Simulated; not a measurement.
## Geometry relaxation, with input and output: Ir (part 2 of 2)

The same run, continued: Ir (Pm-3n, 8 atoms in the cell); DFT, PBEsol, plane waves (420 eV) with PAW, scalar-relativistic, no spin polarisation; cutoff 420 eV, 5×5×5 k-mesh, Fermi–Dirac smearing of 0.1 eV. The structure was built on a prototype by a generator; it need not be a known phase.

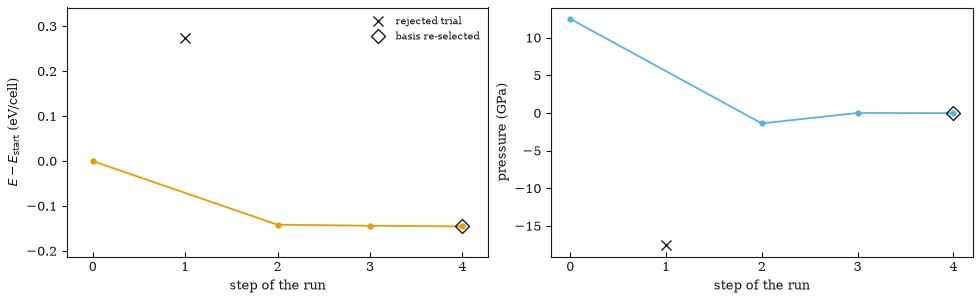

Progress of the relaxation, step by step (the first geometry is step 0 here and step 1 in the log).

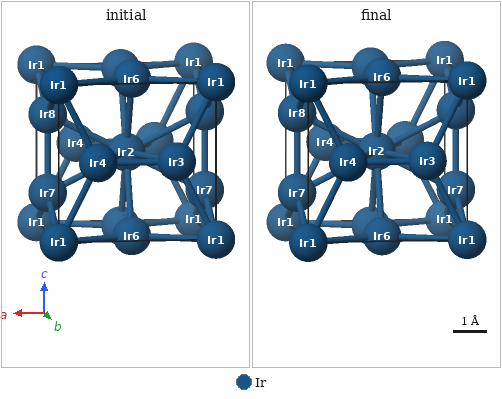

Before (left) and after (right) the relaxation, at one scale (ball-and-stick view of the cell of the calculation, seen at an oblique angle). The atoms keep their places relative to the cell (all moves are under 0.005 Å). The volume changes by +3.4 %, with a = b = c 4.837 → 4.892 Å (+1.1 %). Among the contacts that change: Ir1–Ir3 2.704 → 2.734 Å, Ir3–Ir4 2.419 → 2.446 Å. The space group stays Pm-3n (No. 223). Over 3 geometry steps the energy falls by 0.144 eV per cell of the calculation. All forces vanish by symmetry, so only the cell relaxes. Pressure: 12.51 GPa at the start and −0.02 GPa at the end. The line search rejected the trial step at point 1 (counted from 0) and went back. A last SCF at the same geometry on a re-selected plane-wave basis shifts the energy by −1.4 meV per cell of the calculation. (Atoms are counted from 1 in the order of the input.)

```
basis re-selected at this cell: Δ(F+E_penalty+E_count) = -1.419e-3 eV, ΔP = -0.024 GPa vs the last step (what re-selecting the basis moved, of the pressure what is left beyond the Pulay correction that the steps carried, after the strain that the cell walked since its last selection, with what the two solves' SCF thresholds leave and, on support functions, any second-order correction that the steps lacked; it is no measure of the basis error at this ecutwfc). This SCF's stress stands 1.58e-2 GPa from its target on what of the cell is left free (relax.cell.stress_tol is 5.00e-2 GPa) and its largest allowed force component is 2.54e-17 eV/Å (relax.f_tol is 1.00e-2 eV/Å): within both
SCF converged after 8 iterations
Free energy (F): -94388.058583 eV
Harris-Foulkes:  -94388.058583 eV  (|F-HF|=4.37e-11)
Internal energy: -94387.672299 eV  (E = F + TS)
E sigma→0 (E₀):  -94387.865441 eV
Entropy (-TS):   -0.386284 eV (-48.285 meV/atom)
Fermi energy:    24.668801 eV
--- Per-component energies (eV) ---
  E_band       = -795.975797
  E_kinetic    = 4988.994214
  E_local      = -8948.976754  (includes V_loc(G=0)·N_el)
  E_nonlocal   = 611.689751
  E_hartree    = 3412.583402
  E_xc         = -2129.290962
  E_vxc        = -2393.907257  (∫ρ·V_xc dr)
  E_paw        = -72712.000135  (= ΣΔE_a)
  E_vpaw       = -1878.942964  (= ΣTr[D̂ρ^β])
  E_aug_tail   = 0.000410  (compensation charges beyond the density's cutoff)
  E_ewald      = -19612.794502
  E_core_change = 2.122278  (= ΣΔE_core)
  E_smearing   = -0.386284  (= −TS)
  E_closure    = 0.000000  (closes the sum)
  Σ components = -94388.058583   (vs F -94388.058583, Δ=0.00e0)
--- Forces (eV/Å), atoms counted from 1 ---
  atom   1  Ir    -0.00000000     0.00000000     0.00000000
  atom   2  Ir    -0.00000000    -0.00000000    -0.00000000
  atom   3  Ir    -0.00000000    -0.00000000     0.00000000
  atom   4  Ir    -0.00000000     0.00000000    -0.00000000
  atom   5  Ir    -0.00000000    -0.00000000    -0.00000000
  atom   6  Ir     0.00000000     0.00000000     0.00000000
  atom   7  Ir     0.00000000     0.00000000     0.00000000
  atom   8  Ir    -0.00000000     0.00000000    -0.00000000
  max |Σ_I F_I| component: 2.60e-17 eV/Å
--- Stress (GPa, compression-positive) ---
       -0.015804      -0.000000       0.000000
       -0.000000      -0.015804      -0.000000
        0.000000      -0.000000      -0.015804
  P = ⅓ Tr σ = -0.0158 GPa (-0.158 kbar)
--- Relaxed structure (4 steps of the walk, 3 accepted, 1 SCFs on fresh bases) ---
  F+E_penalty+E_count = -94388.05858274 eV   max|allowed force component| = 2.544e-17 eV/Å   (the final SCF, on the basis selected at the relaxed cell)
  cell:  # Å, volume = 117.0465 Å³
    - [4.89162156794637, -2.0061770254033704e-34, 1.4444474582904269e-34]
    - [-2.0061770254033704e-34, 4.89162156794637, -6.419766481290786e-35]
    - [6.5802606433230555e-34, -6.419766481290786e-35, 4.89162156794637]
  atoms:
    - { symbol: Ir, position: [7.09420507314183e-36, 1.3280181793952506e-36, -2.721647503975628e-37] }
    - { symbol: Ir, position: [0.5, 0.5, 0.5] }
    - { symbol: Ir, position: [0.25, 1.0688136552070966e-36, 0.5] }
    - { symbol: Ir, position: [0.75, 4.3866315648154836e-36, 0.5] }
    - { symbol: Ir, position: [0.5, 0.25, -1.6848294072229992e-37] }
    - { symbol: Ir, position: [0.5, 0.75, -1.6848294072229992e-37] }
    - { symbol: Ir, position: [-7.323236570686212e-36, 0.5, 0.25] }
    - { symbol: Ir, position: [-4.0054186610778076e-36, 0.5, 0.75] }
```

**Trajectory as extended XYZ (Å, eV, eV/Å), 5 frames, from step=1 to step=5**
```
8
Lattice="4.8373 0.0000 0.0000 0.0000 4.8373 0.0000 0.0000 0.0000 4.8373" Properties=species:S:1:pos:R:3:forces:R:3 step=1 energy=-94387.91318 pressure_GPa=12.51
Ir    0.0000    0.0000    0.0000    0.0000   0.0000   0.0000
Ir    2.4187    2.4187    2.4187    0.0000   0.0000   0.0000
Ir    1.2093    0.0000    2.4187    0.0000   0.0000   0.0000
Ir    3.6280    0.0000    2.4187    0.0000   0.0000   0.0000
Ir    2.4187    1.2093    0.0000    0.0000   0.0000   0.0000
Ir    2.4187    3.6280    0.0000    0.0000   0.0000   0.0000
Ir    0.0000    2.4187    1.2093    0.0000   0.0000   0.0000
Ir    0.0000    2.4187    3.6280    0.0000   0.0000   0.0000
8
Lattice="4.9893 0.0000 0.0000 0.0000 4.9893 0.0000 0.0000 0.0000 4.9893" Properties=species:S:1:pos:R:3:forces:R:3 step=2 energy=-94387.63863 pressure_GPa=-17.56 accepted=F
Ir    0.0000    0.0000    0.0000    0.0000   0.0000   0.0000
Ir    2.4946    2.4946    2.4946    0.0000   0.0000   0.0000
Ir    1.2473    0.0000    2.4946    0.0000   0.0000   0.0000
Ir    3.7419    0.0000    2.4946    0.0000   0.0000   0.0000
Ir    2.4946    1.2473    0.0000    0.0000   0.0000   0.0000
Ir    2.4946    3.7419    0.0000    0.0000   0.0000   0.0000
Ir    0.0000    2.4946    1.2473    0.0000   0.0000   0.0000
Ir    0.0000    2.4946    3.7419    0.0000   0.0000   0.0000
8
Lattice="4.8983 0.0000 0.0000 0.0000 4.8983 0.0000 0.0000 0.0000 4.8983" Properties=species:S:1:pos:R:3:forces:R:3 step=3 energy=-94388.05491 pressure_GPa=-1.38
Ir    0.0000    0.0000    0.0000    0.0000   0.0000   0.0000
Ir    2.4491    2.4491    2.4491    0.0000   0.0000   0.0000
Ir    1.2246    0.0000    2.4491    0.0000   0.0000   0.0000
Ir    3.6737    0.0000    2.4491    0.0000   0.0000   0.0000
Ir    2.4491    1.2246    0.0000    0.0000   0.0000   0.0000
Ir    2.4491    3.6737    0.0000    0.0000   0.0000   0.0000
Ir    0.0000    2.4491    1.2246    0.0000   0.0000   0.0000
Ir    0.0000    2.4491    3.6737    0.0000   0.0000   0.0000
8
Lattice="4.8916 0.0000 0.0000 0.0000 4.8916 0.0000 0.0000 0.0000 4.8916" Properties=species:S:1:pos:R:3:forces:R:3 step=4 energy=-94388.05716 pressure_GPa=0.01
Ir    0.0000    0.0000    0.0000    0.0000   0.0000   0.0000
Ir    2.4458    2.4458    2.4458    0.0000   0.0000   0.0000
Ir    1.2229    0.0000    2.4458    0.0000   0.0000   0.0000
Ir    3.6687    0.0000    2.4458    0.0000   0.0000   0.0000
Ir    2.4458    1.2229    0.0000    0.0000   0.0000   0.0000
Ir    2.4458    3.6687    0.0000    0.0000   0.0000   0.0000
Ir    0.0000    2.4458    1.2229    0.0000   0.0000   0.0000
Ir    0.0000    2.4458    3.6687    0.0000   0.0000   0.0000
8
Lattice="4.8916 0.0000 0.0000 0.0000 4.8916 0.0000 0.0000 0.0000 4.8916" Properties=species:S:1:pos:R:3:forces:R:3 step=5 energy=-94388.05858 pressure_GPa=-0.02
Ir    0.0000    0.0000    0.0000    0.0000   0.0000   0.0000
Ir    2.4458    2.4458    2.4458    0.0000   0.0000   0.0000
Ir    1.2229    0.0000    2.4458    0.0000   0.0000   0.0000
Ir    3.6687    0.0000    2.4458    0.0000   0.0000   0.0000
Ir    2.4458    1.2229    0.0000    0.0000   0.0000   0.0000
Ir    2.4458    3.6687    0.0000    0.0000   0.0000   0.0000
Ir    0.0000    2.4458    1.2229    0.0000   0.0000   0.0000
Ir    0.0000    2.4458    3.6687    0.0000   0.0000   0.0000
```

This output came from the following input.

**The input**
```yaml
crystal:
  lattice:
    - [4.837340879, 0.0, 0.0]
    - [0.0, 4.837340879, 0.0]
    - [0.0, 0.0, 4.837340879]
  atoms:
    - { symbol: Ir, position: [0.0, 0.0, 0.0] }
    - { symbol: Ir, position: [0.5, 0.5, 0.5] }
    - { symbol: Ir, position: [0.25, 0.0, 0.5] }
    - { symbol: Ir, position: [0.75, 0.0, 0.5] }
    - { symbol: Ir, position: [0.5, 0.25, 0.0] }
    - { symbol: Ir, position: [0.5, 0.75, 0.0] }
    - { symbol: Ir, position: [0.0, 0.5, 0.25] }
    - { symbol: Ir, position: [0.0, 0.5, 0.75] }
hamiltonian:
  xc: pbesol
  pseudopotentials:
    kind: paw
    paw:
      Ir: "pseudopotentials/Ir.paw"
basis:
  ecutwfc: 420
  fft_grid_basis: typed
kpoints:
  mp_grid: { grid: [5, 5, 5], shift: [0, 0, 0] }
magnetization:
  spin_polarized: false
scf:
  occupations: { method: fermi_dirac, width: 0.1 }
relax:
  max_steps: 60
  f_tol: 0.01
  cell: {}
```

Launch command:
```bash
dft run input.yaml --threads 4 --pin off --max-ram 8192MiB --backend cpu --events-out ev --progress --plain --runs-dir out
```

**Results in brief**

- outcome: converged
- space group (tolerance 0.01 Å): Pm-3n (223)
- electrons treated: 136
- free energy: −94388.0586 eV
- Fermi energy: 24.669 eV
- pressure: −0.02 GPa
- final volume: 117.05 Å³
- largest force (length of the vector) at the end: under 0.001 eV/Å
- final cell: a = 4.892 Å, b = 4.892 Å, c = 4.892 Å, α = 90.00°, β = 90.00°, γ = 90.00°
- hardware: 4 threads of Arm Neoverse V1, 24 GiB of memory available, shared host
- wall time: 7.3 s (CPU time 27 s)
- peak memory: 0.53 GiB

The program warns: the PAW datasets were made with another functional. Spin–orbit coupling is left out, which matters for Ir.
